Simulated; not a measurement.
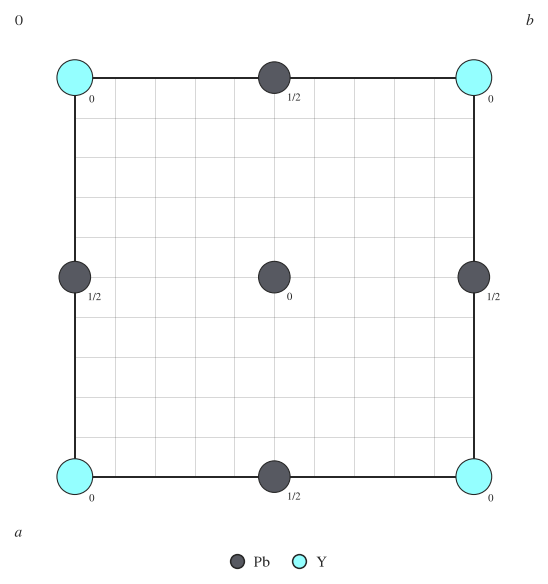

Plan of a unit cell projected along c (a down the page, b across); the numbers are heights as fractions of c, and atoms on the cell's edges are repeated. The grid marks tenths of a and b. Source: coordinates from a relaxation with DFT, PAW plane waves, r2scan; the starting structure was generated, so it need not be a known form of this composition. The drawing is computed from the coordinates (standard cell, symmetry found to 0.002 Å).

a = 4.861 Å, b = 4.861 Å, c = 4.861 Å, α = 90.00°, β = 90.00°, γ = 90.00°.

**What does the cell contain?**

3 Pb, 1 Y: YPb3, Z = 1.

**Which space group?**

Pm-3m, No. 221, primitive cubic.

**Give the fractional coordinates of all atoms, to two places.**

| atom | x | y | z |
| --- | --- | --- | --- |
| Pb | 0.00 | 0.50 | 0.50 |
| Pb | 0.50 | 0.00 | 0.50 |
| Pb | 0.50 | 0.50 | 0.00 |
| Y | 0.00 | 0.00 | 0.00 |

The run behind this (4 atoms in its input) needed 61 s of wall time on 2 threads (processor not recorded). Command: `dft run input.yaml --threads 2 --pin off --max-ram 3584MiB --backend cpu --events-out ev --progress --plain --runs-dir out`. The program was a development build.
